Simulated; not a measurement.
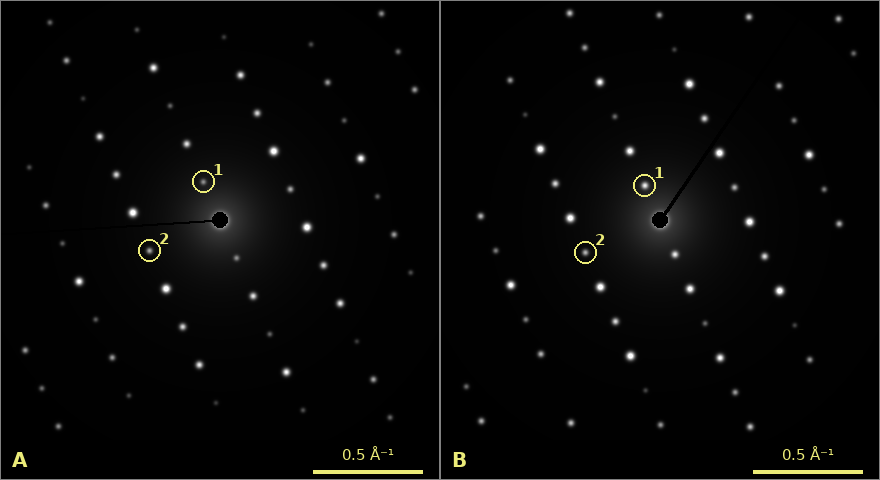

Kinematic electron diffraction patterns (120 kV, B = 0.5 Å², same scale) along [1-10] of the run's own cell, for the start and the end of one relaxation of SrCo2P2 with DFT PBE, scalar-relativistic, plane waves, PAW. k mesh 10×10×10. The start is a known structure type, and the relaxation ends in the nearest stationary point of its symmetry, not necessarily the ground state. Spot 1 is -1 -1 1 and spot 2 is 0 0 -1 in both.

Start structure:

```
CELL_PARAMETERS angstrom
-2.00471 2.00471 5.24995
2.00471 -2.00471 5.24995
2.00471 2.00471 -5.24995
ATOMIC_POSITIONS crystal
Sr 0.00000 0.00000 0.00000
Co 0.75000 0.25000 0.50000
Co 0.25000 0.75000 0.50000
P 0.37400 0.37400 0.00000
P 0.62600 0.62600 0.00000
```

> Which pattern belongs to the start structure, and which to the relaxed one?

A is the start: its cell gives d(1) = 5.250 Å, d(2) = 2.835 Å and an angle of 90.0°. B is the relaxed structure, with d(1) = 5.794 Å (+10.4 %), d(2) = 2.678 Å (-5.6 %) and 90.0°.

> Name reflections whose intensity changes strongly on relaxation.

1 1 -1 goes from 4.2 to 28 % of the strongest spot; 3 3 -2 goes from 37 to 100 % of the strongest spot; 2 2 -2 goes from 31 to 71 % of the strongest spot.

> What did the relaxation do to the structure and the energy?

The volume changed by -1.5 % to 16.62 Å³ an atom; with the mean shift removed, the atoms moved by up to 0.29 Å relative to the cell (P most); the space group stayed I4/mmm (No. 139); the free energy fell by 190 meV an atom. Relaxed cell: a = 6.383 Å, b = 6.383 Å, c = 6.383 Å, α = 145.49°, β = 145.49°, γ = 49.61°.

Time and hardware: the PBE cell relaxation behind this (5 atoms in its input) took 45 s of wall time on 4 threads of AMD EPYC 9R45 (Zen 5), with a peak memory of 0.82 GiB. Command: `dft run input.yaml --threads 4 --pin off --max-ram 7168MiB --backend cpu --events-out ev --progress --plain --runs-dir out`. The host was shared with other jobs. The program was a development build.
